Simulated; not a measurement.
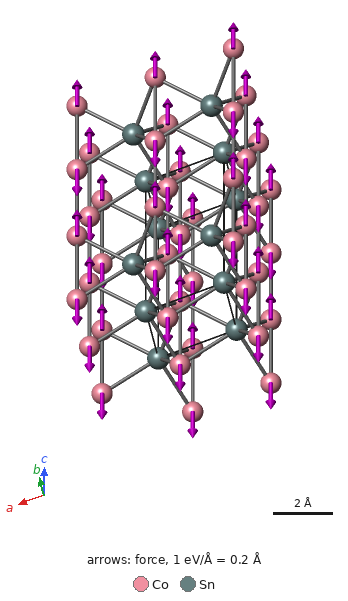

Starting geometry of a crystal of Co2Sn (a generated structure, set up in P-6m2) (coarse preliminary run) with the computed forces as purple arrows. The picture is a ball-and-stick view of the cell of the calculation, repeated 1 × 2 × 1 with one cell outlined, seen from a free direction.

The calculation used DFT PBE, scalar-relativistic, plane waves, PAW. Set-up: plane-wave cutoff 420 eV; k-point mesh 6 × 6 × 4; occupations gaussian; smearing width 0.1 eV; collinear spin; cell and atoms relaxed; force threshold 0.04 eV/Å; at most 70 steps.

> What follows when this structure is relaxed?

It isn't relaxed: the largest force vector, on Co atoms, is 5.17 eV/Å. The atoms end up moving mostly along the starting forces (cosine between the two patterns 1.00). After 13 accepted moves (15 points after the start) the energy has fallen by 825 meV per atom. Largest force component: 5.2 eV/Å at the start, 0.0014 eV/Å at the end. The pressure goes from 34.34 to 0.13 GPa. At 2 points the geometry stayed and the basis and grid were re-selected for the new cell (energy shift of 33.4 meV per atom at most each time). The largest moves relative to the cell, 0.49 Å, are those of Co atoms. Sn stays in place. Cell: a = b 3.341 → 2.972 Å (−11.0 %), c 5.041 → 6.272 Å (+24.4 %). Volume −1.5 %. Among the contacts that change: Co–Co 2.465 → 4.055 Å, Sn–Sn 3.341 → 2.972 Å, Co–Sn 2.289 → 2.656 Å, Co–Co 2.576 → 2.217 Å. Near contacts open: Co–Co (2.47 → 4.05 Å). Bond angles that change, for instance: Co–Sn–Co 65.2° → 99.5°, Co–Sn–Co 93.7° → 68.0°, Sn–Co–Sn 93.7° → 68.0°. The space group stays P-6m2 (No. 187).

Cost: the PBE cell relaxation behind this (3 atoms in its input) took 33 s of wall time on 4 threads of Arm Neoverse V2, with a peak memory of 0.38 GiB. Command: `dft run input.yaml --threads 4 --pin off --max-ram 8192MiB --backend cpu --events-out ev --progress --plain --runs-dir out`. The host was shared, and the program was a development build.
